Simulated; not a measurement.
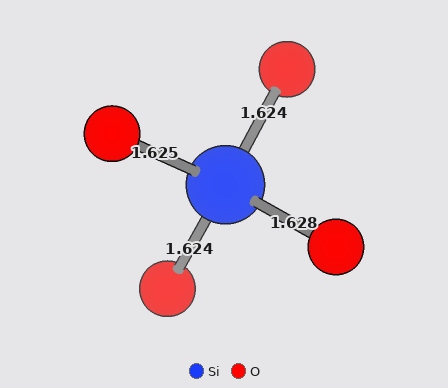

The surroundings of site Si2 (at 0.000, 0.731, 0.251) in SiO$_{2}$ in space group Cc, with bond lengths in Å.

The cell is taken from the end point of a relaxation with DFT PBE, scalar-relativistic, plane waves, PAW; the starting structure was generated, so it need not be a known form of this composition.

```xyz
24
Lattice="8.7412 0.0000 0.0000 0.0000 5.1489 0.0000 -2.8710 0.0000 8.3586" Properties=species:S:1:pos:R:3 pbc="T T T"
Si    6.5695    1.1647    3.1419
Si    5.1340    3.9842    7.3212
Si    8.0180    3.7644    2.0954
Si    6.5825    1.3845    6.2747
O     7.4361    2.2653    2.3200
O     1.0730    2.8822    6.7050
O     8.4213    3.9338    0.5313
O     6.9858    1.2151    4.7106
O     0.6027    4.0227    3.0036
O    -0.8328    1.1262    7.1829
O     2.5085    2.2668    2.5257
O     6.0006    2.8836    6.4993
Si    2.1988    3.7392    3.1419
Si    0.7633    1.4098    7.3212
Si    3.6474    1.1900    2.0954
Si    2.2119    3.9590    6.2747
O     3.0655    4.8398    2.3200
O     5.4436    0.3077    6.7050
O     4.0507    1.3593    0.5313
O     2.6152    3.7896    4.7106
O     4.9734    1.4482    3.0036
O     3.5378    3.7007    7.1829
O     6.8791    4.8412    2.5257
O     1.6300    0.3091    6.4993
```

Bond valence s = exp((R0 − d)/b), R0 fitted to published crystal structures with b = 0.37 Å; R0 in Å: Si4+–O 1.620.

Question: Calculate the bond-valence sum of Si2 from the bonds drawn.

Answer: 2 × 0.989 + 1 × 0.987 + 1 × 0.979 = 3.94 v.u., against a formal valence of 4: a close match.

Question: And over the whole structure?

Answer:
```
site              x, y, z  formal valence  bond-valence sum  difference
 Si1  0.875, 0.226, 0.376              +4              3.97       -0.03
 Si2  0.000, 0.731, 0.251              +4              3.97       -0.03
  O1  0.942, 0.440, 0.278              −2              1.99       -0.01
  O2  0.386, 0.560, 0.802              −2              1.98       -0.02
  O3  0.984, 0.764, 0.064              −2              1.99       -0.01
  O4  0.187, 0.781, 0.359              −2              1.97       -0.03
```

These sums include all anions within 5 Å. The global instability index (root mean square of the differences over all atoms) is 0.02 v.u.: little strain. Cells relaxed with PBE tend to have slightly long bonds, which lowers the sums.

Timing: the PBE cell relaxation behind this (12 atoms in its input) took 22 s of wall time on 4 threads of Arm Neoverse V1, with a peak memory of 0.65 GiB. The command was `dft run input.yaml --threads 4 --pin off --max-ram 8192MiB --backend cpu --events-out ev --progress --plain --runs-dir out`. The host was shared with other jobs. The program was a development build.
